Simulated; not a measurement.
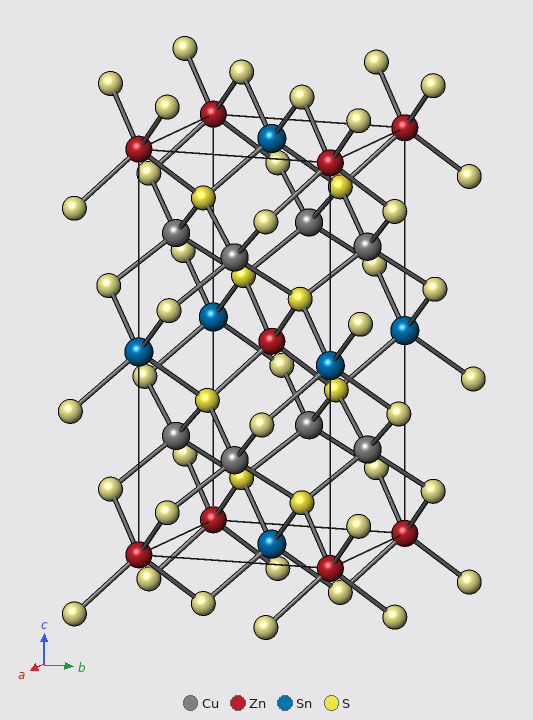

Drawn in the ball-and-stick manner and seen slightly off an axis. The parallelepiped is the conventional unit cell. Outside the box, the atoms bonded to those within are drawn, in fainter colours.

ZnCu₂SnS₄, space group I-42m (No. 121), a = 5.404 Å, b = 5.404 Å, c = 10.854 Å, α = 90.00°, β = 90.00°, γ = 90.00°. Its origin is a structure type filled with these elements by a generator (whether the compound takes this form wasn't checked). Earlier steps of the study may have refined or changed the cell and positions. The program was used for an electronic-structure calculation on it.

This one geometry was computed with an electronic-structure code (DFT, plane waves, PAW) at three levels of theory: r2SCAN, PBE and HSE06. It was relaxed beforehand with r2SCAN.

Which level gives the highest pressure at this volume, and what does that say about its equilibrium volume?

Highest: PBE (2.4 GPa), which points to the largest equilibrium volume. Lowest, with the smallest volume: r2SCAN (0.0 GPa). Levels within 0.5 GPa of each other can't be told apart.

How does the band gap change with the level of theory?

PBE: a gap of 0.06 eV, direct; r2SCAN: a gap of 0.33 eV, direct; HSE06: a gap of 1.16 eV, direct.

Collect the results in a table.

| level | cutoff (eV) | k-mesh of the run's cell | gap (eV) | pressure (GPa) |
| --- | --- | --- | --- | --- |
| r2SCAN | 500 | 6×6×6 | 0.33 | 0.0 |
| PBE | 420 | 6×6×6 | 0.06 | 2.4 |
| HSE06 | 420 | 4×4×4 | 1.16 | 0.9 |

Gaps are taken on the k-mesh, the band path or extra points of each run.

Wall-clock times with 8 atoms in the input: PBE band structure, 22 s on 2 threads; r2SCAN single point, 24 s on 2 threads; HSE06 single point, 1.8 min on one NVIDIA H100 GPU, with 2 threads. They ran on 2 threads of AMD EPYC 7R13 (Zen 3), plus one NVIDIA H100 GPU for one of the runs. The times give a sense of scale, and aren't a controlled comparison. The hosts were shared, so the times are rough. The program was a development build.
